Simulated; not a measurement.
System: TiC, space group Fm-3m (No. 225) (one of a set of cubic test structures, which need not be the stable phase).

Computed with a development build: equation of state of a cubic crystal from periodic Kohn-Sham density functional theory without spin, third-order Birch-Murnaghan fit to the free energies; pressure corrected for the finite basis. Level: HSE06.

structure type rock salt; atoms in cell 2; space group number 225; lattice centring face-centred primitive; k mesh 4×4×4; occupation method Fermi–Dirac; occupation width 0.1 eV; wave cutoff 700 eV; datasets hard PAW; density tolerance 1e-10 eV; bands 12; density cutoff ratio 4; search for lower states default; exchange singularity regularized.

What does the calculation give for the energy above the lowest point and pressure against volume? The volume takes the values 9.34, 9.64, 9.94, 10.25, 10.55 Å³/atom.

A third-order Birch–Murnaghan fit gives V0 = 9.96 Å³/atom, B0 = 260 GPa and B′ = 4.0. The energy above the lowest point is 34.8 meV/atom at volume 9.34 Å³/atom and 26.5 meV/atom at 10.55 Å³/atom; the lowest computed point is at volume 9.94 Å³/atom (0.0 meV/atom). The pressure falls from 19.0 GPa at volume 9.34 Å³/atom to −13.6 GPa at 10.55 Å³/atom, and changes sign near 9.96 Å³/atom.

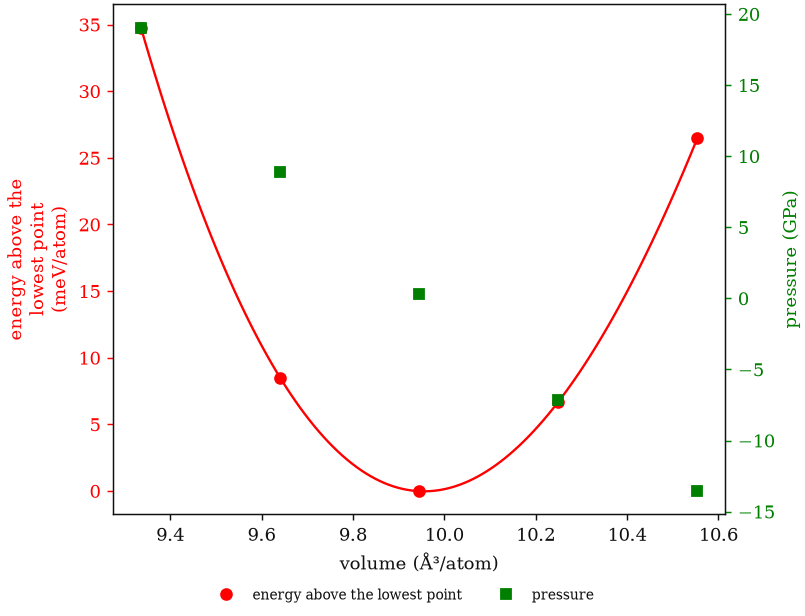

Limits of the calculation: coarse k-mesh, values are not converged in k; pseudopotentials made with PBE, not this functional.
